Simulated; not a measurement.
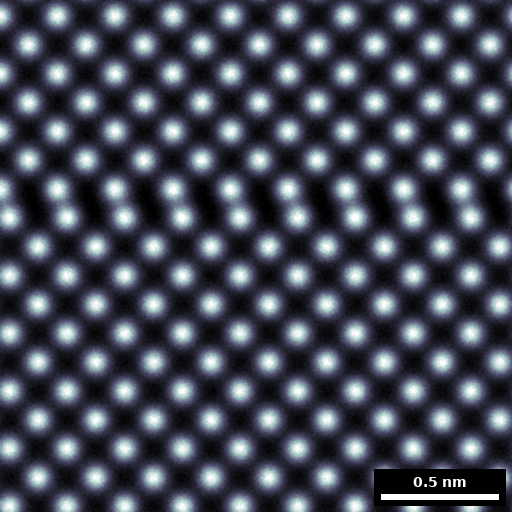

iDPC-like image of Co (Fd-3m, No. 227) along [001]. Simulated as the projected potential of neutral atoms (B = 0.5 Å²) blurred by a 0.69 Å probe, the thin-sample limit of integrated differential phase contrast. Shot noise was added.

One planar defect was built into the perfect crystal by geometry alone, without relaxation. Host structure: the geometry relaxed with the program, DFT, revPBE, plane waves (420 eV) with PAW, scalar-relativistic; the starting structure was generated, so it need not be a known form of this composition.

Q: Where does the periodic pattern break, and how?

A planar fault (a stacking fault) runs horizontally about 9 Å below the top edge. The part above it is shifted along the boundary by 1/3 of the 2.48 Å repeat of the rows (0.8 Å to the right, the same as 1.7 Å to the left); both parts keep the same orientation.

Run time: the revPBE relaxation behind this (2 atoms in its input) took 3 s on 2 threads of Intel Xeon 6975P-C (Granite Rapids). The host was shared, and the program was a development build.
